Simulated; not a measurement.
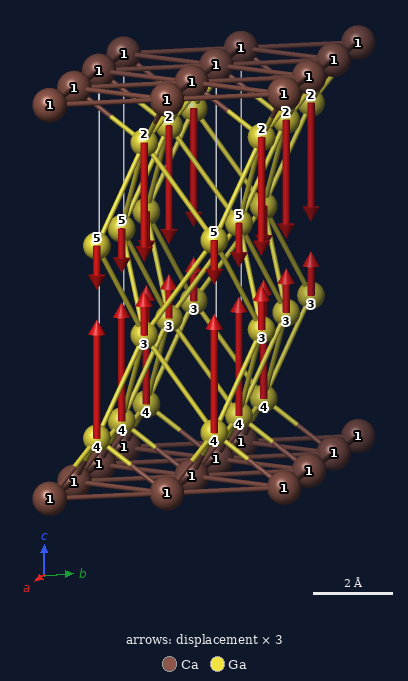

A relaxation of solid CaGa$_{4}$ (a generated structure, set up in P-3m1) (coarse preliminary run). The starting structure is drawn; red arrows show the displacements (the part carried along by the change of the cell is left out), 3 times their true length.

The picture is a ball-and-stick view of the cell of the calculation, repeated 3 × 2 × 1 with one cell outlined, seen slightly off an axis.

Level of theory: DFT PBE, scalar-relativistic, plane waves, PAW. Set-up: plane-wave cutoff 420 eV; k-point mesh 6 × 6 × 2; occupations gaussian; smearing width 0.1 eV; no spin polarisation; cell and atoms relaxed; force threshold 0.04 eV/Å; at most 70 steps.

**Atoms of which element are displaced furthest, and by how much?**

Gallium: up to 1.03 Å, against 0.00 Å for calcium.

**Describe the change and its energy.**

Over 9 accepted moves (10 points after the start) the energy falls by 7.843 eV per cell of the calculation. The largest force component goes from 8 to 0.0051 eV/Å. Pressure: 37.66 GPa at the start and 0.28 GPa at the end. The SCF was repeated once at an unchanged geometry on a basis and grid sized afresh for the cell, which shifted the energy by 13.0 meV per cell of the calculation at most. The largest moves relative to the cell, 1.03 Å, are those of Ga2 and Ga4. Ga4 goes along +c. Ca stays in place. The volume changes by +27.5 %, with a = b 3.162 → 3.462 Å (+9.5 %), c 10.166 → 10.813 Å (+6.4 %). Some distances before and after: Ca1–Ga2 2.279 → 3.182 Å, Ga3–Ga5 3.100 → 2.758 Å, Ca1–Ca1 3.162 → 3.462 Å, Ga2–Ga5 3.069 → 2.814 Å. Among the angles between lasting bonds that change: Ca1–Ga4–Ca1 87.9° → 65.9°. The space group stays P-3m1 (No. 164).

Cost: the PBE cell relaxation behind this (5 atoms in its input) took 44 s (wall time) on one thread of Arm Neoverse V1, with a peak memory of 0.37 GiB. The command was `dft run input.yaml --threads 1 --pin off --max-ram 2560MiB --backend cpu --events-out ev --progress --plain --runs-dir out`. The host was shared, so the time is rough. The program was a development build.
